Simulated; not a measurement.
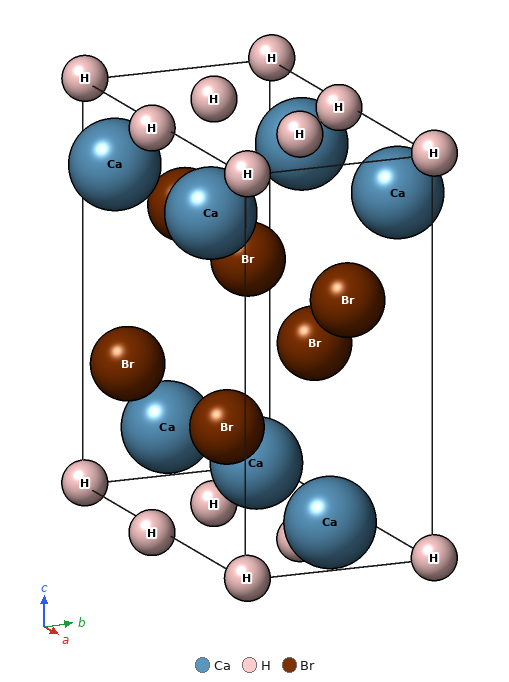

Spheres-only drawing of the structure, looking slightly off an axis. Atoms at the boundary of the simulation cell (the box) are drawn once for each face, edge or corner they touch.

```
CELL_PARAMETERS angstrom
7.66106 -0.01777 0.00326
-0.00888 3.81896 -0.00229
0.00334 -0.00470 7.83011
ATOMIC_POSITIONS crystal
Ca 0.99861 0.45464 0.11886
Ca 0.51583 0.48054 0.15102
Ca 0.23967 0.96285 0.84977
Ca 0.75998 0.02348 0.84921
H 0.00481 0.00696 0.00499
H 0.49410 0.94087 0.00100
H 0.23823 0.49456 0.98418
H 0.72149 0.53360 0.00933
Br 0.01434 0.53443 0.66814
Br 0.48391 0.46345 0.64859
Br 0.26621 0.00872 0.36118
Br 0.77879 0.09402 0.32143
```

Theory: DFT, PAW plane waves, PBE. Numerical settings: plane waves up to 420 eV, a 3×5×3 k-point mesh, Fermi-Dirac smearing of 0.1 eV, no spin polarisation.

### How are the electrons shared out in a Bader analysis?

Ca +1.43 to +1.47 e; H -0.70 e; Br -0.75 e.

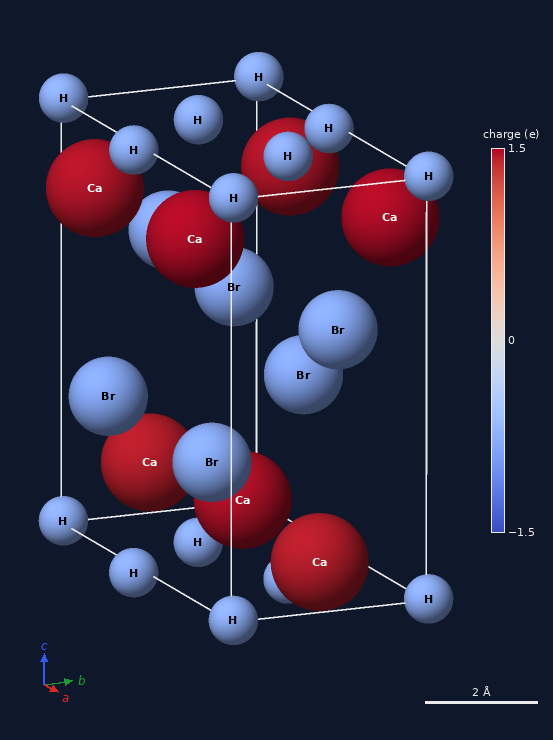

The atoms coloured by those charges.

Shown is a generated cell, made by putting these elements into a known structure type (the compound may or may not exist in this form), with the atoms shaken, as it stood before any relaxation. A calculation with the program used it as input.

At this level of theory the cell isn't at rest (force components up to 1.9 eV/Å), so its distances can differ from those at equilibrium, the more so the softer the solid.

Time and hardware: the run behind this (12 atoms in its input) took 2.5 min (wall time) on one thread (processor not recorded). The program was a development build.
